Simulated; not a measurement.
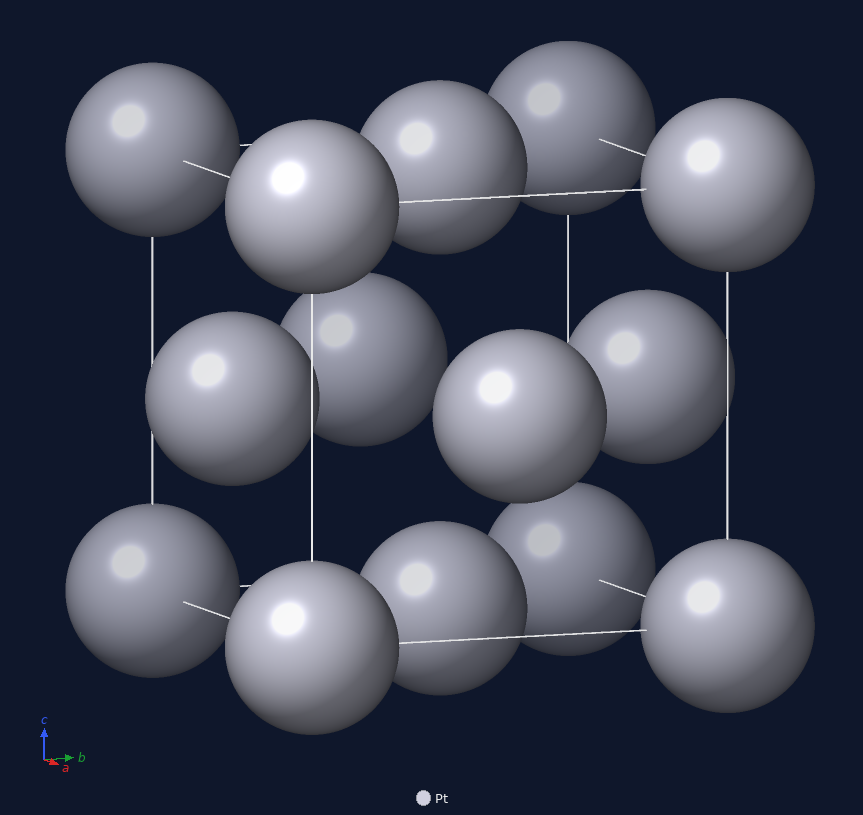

The figure gives a spheres-only picture of the atoms, viewed slightly off an axis. The conventional unit cell is outlined; an atom on or near a face, edge or corner is repeated at each equivalent position.

The box has a = 3.87 Å, b = 3.87 Å, c = 3.87 Å, α = 90.00°, β = 90.00°, γ = 90.00°.

Q: Give the number of atoms in the outlined cell.

A: 4 (platinum), counting shared atoms by their share.

Q: Which of the Bravais lattices applies?

A: Face-centred cubic.

Q: State the space group and its number.

A: Fm-3m (No. 225), with Pt on 4a.

The initial geometry was the standard structure of this element. The cell was then set to another volume. It was run through an electronic-structure code as a DFT input.

At this level of theory the cell isn't at rest (compressed, at 6 GPa), so its distances can differ from those at equilibrium, the more so the softer the solid.

The LDA single point behind this took 0.79 s of wall time on 4 threads (processor not recorded). The program was a development build.
